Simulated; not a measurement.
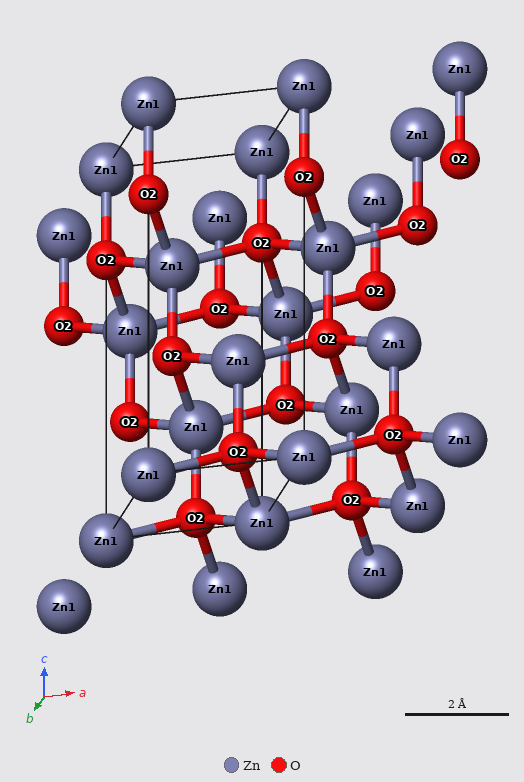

Fig. 1: The structure as given in the input (ball-and-stick view of the cell 3 times as large as that of the calculation, set on its symmetry axes, repeated 2 × 2 × 1, seen at an oblique angle; atoms are numbered from 1 in the order of the input). Near neighbours in the crystal (not all of them lie inside the picture): Zn has 4 O at 1.96 Å; O has 4 Zn at 1.96 Å.

## What a change does: band-structure calculation on ZnO

System: ZnO (R3m, 2 atoms in the cell).
Method of the first run: DFT, r2SCAN, plane waves, PAW, no spin polarisation.

The structure was built on a prototype by a generator. The geometry comes from this level: r2SCAN (a point of a series of strains). Text and figures count atoms from 1; the logs count them from 0 in places.

### Input, the first run
```yaml
crystal:
  lattice:
    - [0.0572933939, 2.2881593445, 2.2881593445]
    - [2.2881593445, 0.0572933939, 2.2881593445]
    - [2.2881593445, 2.2881593445, 0.0572933939]
  atoms:
    - { symbol: Zn, position: [0.0030328822, 0.0030328822, 0.0030328822] }
    - { symbol: O, position: [0.2469671178, 0.2469671178, 0.2469671178] }
kpoints:
  mp_grid: { grid: [10, 10, 10] }
  band_path:
    path:
      - [0.0, 0.0, 0.0]
      - [-0.5, -0.5, 0.0]
      - [-0.375, -0.375, 0.25]
      - [-0.375, 0.0, 0.375]
      - [0.0, 0.0, 0.5]
      - [-0.5, -0.25, 0.25]
    npoints: 1
hamiltonian:
  xc: r2scan
scf:
  occupations: { method: fixed }
  n_extra_bands: 4
output:
  forces: true
  stress: true
  eigenvalues: true
  write_density: true
  write_potential: true
  elf: true
  volumetric_format: npy
```

Launched with:
```bash
dft run input.yaml --threads 2 --pin off --max-ram 2211MiB --backend cpu --events-out ev --progress --plain --runs-dir out
```

Hardware: 2 threads of Arm Neoverse V1, 24 GiB of memory available, shared host.

### Output, shortened to warnings, some set-up lines, iterations and results (the first run)
```
Basis set: ecut = 500 eV, 573 PW (Γ), exchange–correlation on 96×96×96 points (64 copies of the dense FFT grid, shifted against one another)
Symmetry: 6 space group operations
k-points: 116 of 1000 (time reversal used)
Initial density: superposition of atomic densities (neutral atoms: chi_scale 0, normalization atom), corrected by the library's trained network
[...]
SCF iter   1: F=—  HF=-3894.881970 eV  |F-HF|=—  |Δ(HF+E_count)|=         —  Δρ=2.04e-2  dr2=4.72e-2  dr2_τ=5.31e-2  ethr=1.77e-3  ⟨swp⟩=5.3  Hψ=7785  notcnv=0  defer=230
SCF iter   2: F=—  HF=-3894.896059 eV  |F-HF|=—  |Δ(HF+E_count)|=   1.41e-2  Δρ=4.37e-3  dr2=3.04e-3  dr2_τ=3.73e-4  ethr=2.62e-4  ⟨swp⟩=2.3  Hψ=3626  notcnv=0  defer=231
SCF iter   3: F=—  HF=-3894.893781 eV  |F-HF|=—  |Δ(HF+E_count)|=   2.28e-3  Δρ=4.07e-3  dr2=1.36e-3  dr2_τ=9.12e-5  ethr=1.69e-5  ⟨swp⟩=2.4  Hψ=2724  notcnv=0  defer=232
SCF iter   4: F=—  HF=-3894.893926 eV  |F-HF|=—  |Δ(HF+E_count)|=   1.45e-4  Δρ=1.62e-3  dr2=5.29e-4  dr2_τ=6.29e-5  ethr=7.53e-6  ⟨swp⟩=3.0  Hψ=2767  notcnv=0  defer=232
SCF iter   5: F=—  HF=-3894.893815 eV  |F-HF|=—  |Δ(HF+E_count)|=   1.11e-4  Δρ=1.36e-4  dr2=4.35e-6  dr2_τ=6.51e-7  ethr=2.94e-6  ⟨swp⟩=2.4  Hψ=2450  notcnv=0  defer=230
SCF iter   6: F=—  HF=-3894.893815 eV  |F-HF|=—  |Δ(HF+E_count)|=   2.42e-7  Δρ=9.94e-5  dr2=1.80e-6  dr2_τ=1.38e-7  ethr=2.42e-8  ⟨swp⟩=2.0  Hψ=2532  notcnv=0
SCF iter   7: F=—  HF=-3894.893815 eV  |F-HF|=—  |Δ(HF+E_count)|=   2.58e-7  Δρ=4.81e-5  dr2=4.30e-7  dr2_τ=9.52e-9  ethr=9.97e-9  ⟨swp⟩=1.0  Hψ=1508  notcnv=0
SCF iter   8: F=-3894.893815 eV  HF=-3894.893815 eV  |F-HF|=1.62e-8  |Δ(HF+E_count)|=   8.49e-8  Δρ=1.08e-5  dr2=2.21e-8  dr2_τ=4.73e-10  ethr=5.56e-10  ⟨swp⟩=7.2  Hψ=10225  …
SCF 1 converged in 8 iterations: F = -3894.893815 eV  dr2 = 2.21e-8
NSCF: frozen V_eff on 6 k-points
SCF converged after 8 iterations
Free energy (F): -3894.893815 eV
Harris-Foulkes:  -3894.893815 eV  (|F-HF|=1.62e-8)
Internal energy: -3894.893815 eV  (E = F + TS)
E sigma→0 (E₀):  -3894.893815 eV
Fermi energy:    7.349035 eV
--- Per-component energies (eV) ---
  E_band       = 29.639400
  E_kinetic    = 306.982123
  E_local      = -1979.362688  (includes V_loc(G=0)·N_el)
  E_nonlocal   = 671.173169
  E_hartree    = 816.900065
  E_xc         = -196.653493
  E_vxc        = -158.248851  (∫ρ·V_xc dr)
  E_paw        = -2014.279589  (= ΣΔE_a)
  E_vpaw       = -454.283928  (= ΣTr[D̂ρ^β])
  E_aug_tail   = 0.000898  (compensation charges beyond the density's cutoff)
  E_vtau       = 9.582066  (kinetic-family band-sum trace: ∫τ·v_τ [+ j·A + Jᵃ·Aᵃ] dr)
  E_ewald      = -1499.439740
  E_core_change = -0.214560  (= ΣΔE_core)
  E_smearing   = -0.000000  (= −TS)
  E_closure    = 0.000000  (closes the sum)
  Σ components = -3894.893815   (vs F -3894.893815, Δ=0.00e0)
--- Forces (eV/Å), atoms counted from 1 ---
  atom   1  Zn     0.00054397     0.00054397     0.00054397
  atom   2  O     -0.00055014    -0.00055014    -0.00055014
  max |Σ_I F_I| component: 6.17e-6 eV/Å
--- Stress (GPa, compression-positive) ---
        3.379160      -1.689527      -1.689527
       -1.689527       3.379160      -1.689527
       -1.689527      -1.689527       3.379160
  P = ⅓ Tr σ = 3.3792 GPa (33.792 kbar)
```

The input of the second run differs as follows (lines with − go, lines with + come):
```diff
-  xc: r2scan
+  xc: pbe
-  occupations: { method: fixed }
+  occupations: { method: fermi_dirac, width: 0.02 }
```

Predict how the results change.

The total energies belong to different methods, so their difference says nothing on which is more stable or more accurate. The gap on the mesh goes from 1.13 to 0.69 eV. The pressure goes from 3.38 to 9.57 GPa. The functional changes from r2SCAN to PBE. The SCF takes 6 iterations against 8. The default cutoff goes from 500 to 420 eV with the change. The plane waves at Γ go from 573 to 441. On the same kind of shared host the second run took about 0.47 times as long.

### Output, shortened to warnings, some set-up lines, iterations and results (the second run)
```
Basis set: ecut = 420 eV, 441 PW (Γ), exchange–correlation on 48×48×48 points (8 copies of the dense FFT grid, shifted against one another)
Symmetry: 6 space group operations
k-points: 116 of 1000 (time reversal used)
Initial density: superposition of atomic densities (neutral atoms: chi_scale 0, normalization atom), corrected by the library's trained network
[...]
SCF iter   1: F=—  HF=-3886.778385 eV  |F-HF|=—  |Δ(HF+E_count)|=         —  Δρ=7.46e-4  dr2=5.40e-5  ethr=1.77e-3  ⟨swp⟩=5.1  Hψ=8158  notcnv=0
SCF iter   2: F=—  HF=-3886.779402 eV  |F-HF|=—  |Δ(HF+E_count)|=   1.02e-3  Δρ=5.95e-4  dr2=4.94e-5  ethr=3.00e-7  ⟨swp⟩=3.2  Hψ=4292  notcnv=0
SCF iter   3: F=—  HF=-3886.779418 eV  |F-HF|=—  |Δ(HF+E_count)|=   1.57e-5  Δρ=2.74e-4  dr2=6.45e-6  ethr=2.75e-7  ⟨swp⟩=2.6  Hψ=2282  notcnv=0
SCF iter   4: F=—  HF=-3886.779441 eV  |F-HF|=—  |Δ(HF+E_count)|=   2.31e-5  Δρ=1.05e-4  dr2=1.15e-6  ethr=3.58e-8  ⟨swp⟩=2.0  Hψ=2438  notcnv=0
SCF iter   5: F=—  HF=-3886.779441 eV  |F-HF|=—  |Δ(HF+E_count)|=   2.47e-7  Δρ=5.04e-5  dr2=5.19e-7  ethr=6.37e-9  ⟨swp⟩=2.0  Hψ=2436  notcnv=0
SCF iter   6: F=-3886.779441 eV  HF=-3886.779441 eV  |F-HF|=6.39e-10  |Δ(HF+E_count)|=   1.37e-7  Δρ=1.28e-5  dr2=2.30e-8  ethr=5.56e-10  ⟨swp⟩=5.5  Hψ=8723  notcnv=0
SCF 1 converged in 6 iterations: F = -3886.779441 eV  dr2 = 2.30e-8
NSCF: frozen V_eff on 6 k-points
SCF converged after 6 iterations
Free energy (F): -3886.779441 eV
Harris-Foulkes:  -3886.779441 eV  (|F-HF|=6.39e-10)
Internal energy: -3886.779441 eV  (E = F + TS)
E sigma→0 (E₀):  -3886.779441 eV
Fermi energy:    8.080550 eV
--- Per-component energies (eV) ---
  E_band       = 39.247981
  E_kinetic    = 306.765767
  E_local      = -1972.184765  (includes V_loc(G=0)·N_el)
  E_nonlocal   = 667.595517
  E_hartree    = 810.830324
  E_xc         = -210.359409
  E_vxc        = -145.449096  (∫ρ·V_xc dr)
  E_paw        = -1989.989275  (= ΣΔE_a)
  E_vpaw       = -439.141207  (= ΣTr[D̂ρ^β])
  E_aug_tail   = 0.002141  (compensation charges beyond the density's cutoff)
  E_ewald      = -1499.439740
  E_smearing   = -0.000000  (= −TS)
  E_closure    = 0.000000  (closes the sum)
  Σ components = -3886.779441   (vs F -3886.779441, Δ=0.00e0)
--- Forces (eV/Å), atoms counted from 1 ---
  atom   1  Zn     0.01134701     0.01134701     0.01134701
  atom   2  O     -0.01133260    -0.01133260    -0.01133260
  max |Σ_I F_I| component: 1.44e-5 eV/Å
--- Stress (GPa, compression-positive) ---
        9.568392      -1.580039      -1.580039
       -1.580039       9.568392      -1.580039
       -1.580039      -1.580039       9.568392
  P = ⅓ Tr σ = 9.5684 GPa (95.684 kbar)
```

### The two runs side by side

| quantity | the first run | the second run |
| --- | --- | --- |
| outcome | converged | converged |
| free energy per atom (eV) | −1947.4469 | −1943.3897 |
| gap on the mesh (eV) | 1.13 | 0.69 |
| pressure (GPa) | 3.38 | 9.57 |
| largest force (eV/Å) | 0.001 | 0.020 |
| SCF iterations | 8 | 6 |
| irreducible k-points | 116 | 116 |
| plane waves at Γ | 573 | 441 |
| wall time (shared host) | 5.3 s | 2.5 s |

For the second run: The cell is under a pressure of 9.6 GPa at this level, so it is not at its volume of zero pressure.
